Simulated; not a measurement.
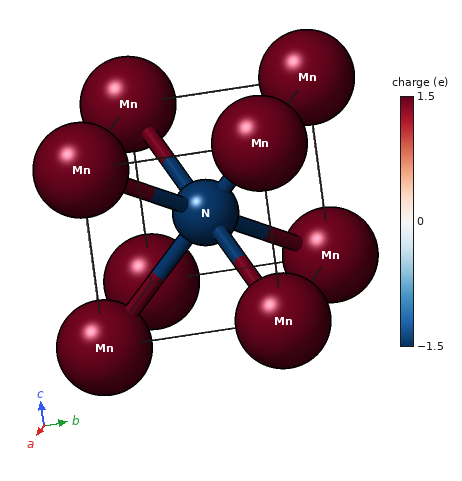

The figure gives a ball-and-stick picture of the atoms, viewed slightly off an axis. The simulation cell is outlined; an atom on or near a face, edge or corner is repeated at each equivalent position. The atoms of this MnN cell are coloured by their Bader charge.

Setup: DFT, PAW plane waves, PBE; plane waves up to 420 eV, k-grid 9×9×9, Fermi-Dirac smearing of 0.1 eV, collinear spins. The state is ferromagnetic. The pressure of the cell is -14 GPa.

### What charges do the elements carry?

Most positive: Mn; most negative: N. Charges: about Mn +1.4 e; N -1.4 e.

This is a generated cell, made by putting these elements into a known structure type (the compound may or may not exist in this form), not relaxed. It was run through an electronic-structure code as a DFT input.

At this level of theory the cell isn't at rest (stretched, at -14 GPa), so its distances can differ from those at equilibrium, the more so the softer the solid, and its magnetic state may change on relaxation.

Cost: the run behind this (2 atoms in its input) needed 22 s of wall time on one thread (processor not recorded). The program was a development build.
